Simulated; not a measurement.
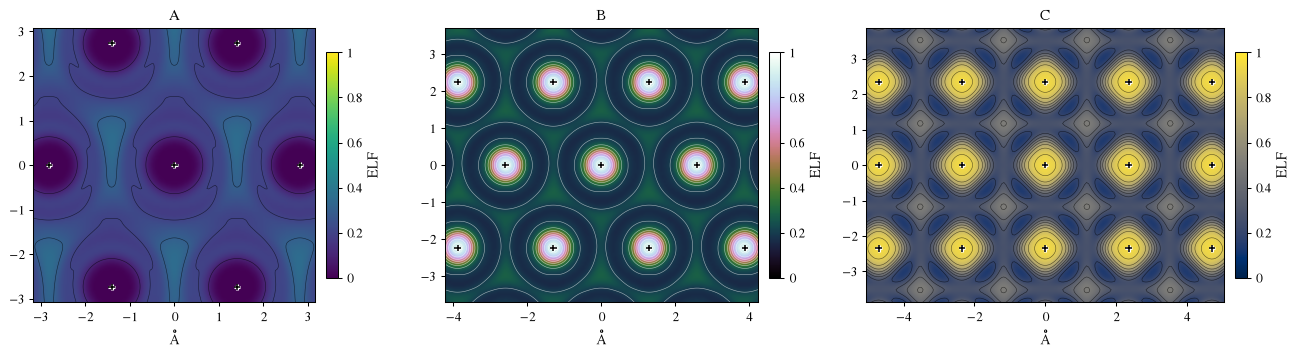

The electron localisation function of 3 systems, each on a plane through atoms (crosses mark nuclei in the plane).

The calculation used DFT, revPBE, plane waves (420 eV) with PAW, scalar-relativistic.

System 1: Cr, the (001) plane of the conventional cell. Space group Pm-3m; set up as Cr, simple cubic; a generated structure, not necessarily the stable one; a base cell at its own volume; computed without spin polarisation.

```cif
data_structure
_symmetry_space_group_name_H-M 'P 1'
_symmetry_Int_Tables_number 1
_cell_length_a 2.3523
_cell_length_b 2.3523
_cell_length_c 2.3523
_cell_angle_alpha 90.000
_cell_angle_beta 90.000
_cell_angle_gamma 90.000
_cell_volume 13.02
loop_
_atom_site_label
_atom_site_type_symbol
_atom_site_fract_x
_atom_site_fract_y
_atom_site_fract_z
_atom_site_occupancy
Cr1 Cr 0.00000 0.00000 0.00000 1
```

System 2: Cu, the (001) plane of the conventional cell. Space group P6₃/mmc; set up as Cu, beta-Sn type; a generated structure, not necessarily the stable one; a base cell at its own volume; computed without spin polarisation.

System 3: Zn, the (001) plane of the conventional cell. Space group C2/c; set up as Zn, beta-Sn type; a generated structure, not necessarily the stable one; changed on purpose from its base cell (volume × 1.12); computed pressure about −5 GPa in this cell.

> Match each panel to its system.

Panel A is system 3, Zn: the plane holds Zn. Zn–Zn (2.82 Å): the ELF is about 0.35 at the midpoint. Panel B is system 2, Cu: the plane holds Cu. Cu–Cu (2.59 Å): the ELF is about 0.20 at the midpoint (no localised pair shows between them). Panel C is system 1, Cr: the plane holds Cr. Cr–Cr (2.35 Å): the ELF is about 0.25 at the midpoint; no localised pair shows between them.

Time and hardware: 3 timed runs behind this (revPBE equation of state) needed 0.78 to 13 s of wall time each, on 2 threads (processor not recorded). The program was a development build.
